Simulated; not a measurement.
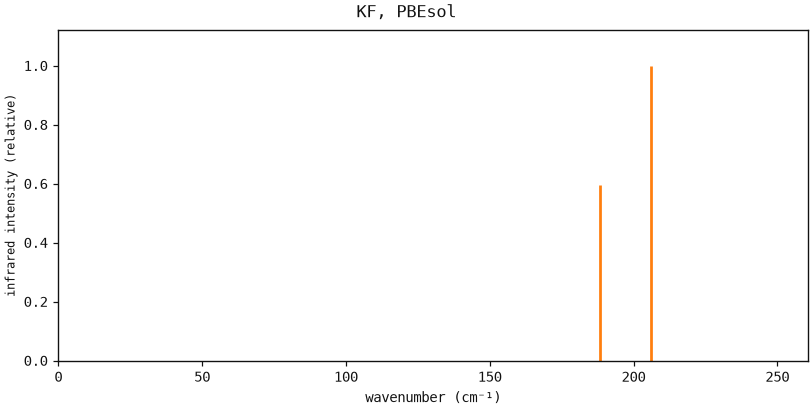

**Figure.** Infrared spectrum of the zone-centre phonons for KF, space group P6_3/mmc (No. 194) (cell built by us, not taken from a database). The spectrum is scaled to its strongest line. These are zero-field (TO) frequencies; inactive modes don't show.

The strongest infrared line is at 206.0 cm⁻¹, followed by 188.3 (60 % of it).

Method: perturbation theory at the zone centre of a relaxed insulator, optical modes (intensities summed over a level), dielectric tensors and Born charges, a negative frequency is imaginary, spin-unpolarised plane waves. Level: PBEsol.

```json
{"setting": "periodic directions", "value": "3"}
{"setting": "potentials", "value": "PAW"}
{"setting": "wave cutoff", "value": "420 eV"}
{"setting": "k mesh", "value": "6×6×4"}
```

Starting cell:
```cif
data_structure
_symmetry_space_group_name_H-M 'P 1'
_symmetry_Int_Tables_number 1
_cell_length_a 4.4679
_cell_length_b 4.4679
_cell_length_c 5.2604
_cell_angle_alpha 90.000
_cell_angle_beta 90.000
_cell_angle_gamma 120.000
_cell_volume 90.94
loop_
_atom_site_label
_atom_site_type_symbol
_atom_site_fract_x
_atom_site_fract_y
_atom_site_fract_z
_atom_site_occupancy
K1 K 0.33333 0.66667 0.25000 1
K2 K 0.66667 0.33333 0.75000 1
F1 F 0.66667 0.33333 0.25000 1
F2 F 0.33333 0.66667 0.75000 1
```

Input of the run:
```
crystal:
  lattice:
    - [4.4678693832, 0.0, 0.0]
    - [-2.2339346916, 3.8692883866, 0.0]
    - [0.0, 0.0, 5.2604333984]
  atoms:
    - { symbol: K, position: [0.3333333333, 0.6666666667, 0.25] }
    - { symbol: K, position: [0.6666666667, 0.3333333333, 0.75] }
    - { symbol: F, position: [0.6666666667, 0.3333333333, 0.25] }
    - { symbol: F, position: [0.3333333333, 0.6666666667, 0.75] }
kpoints:
  mp_grid: { grid: [6, 6, 4] }
hamiltonian:
  xc: pbesol
scf:
  occupations: { method: fixed }
phonons:
  method: dfpt
  dielectric: true
  qpoints: [[0, 0, 0]]
  rigid_motions: translations
```

Run time: the PBEsol phonon run behind this needed 77 s of wall time on 2 threads (processor not recorded). The program was a development build.
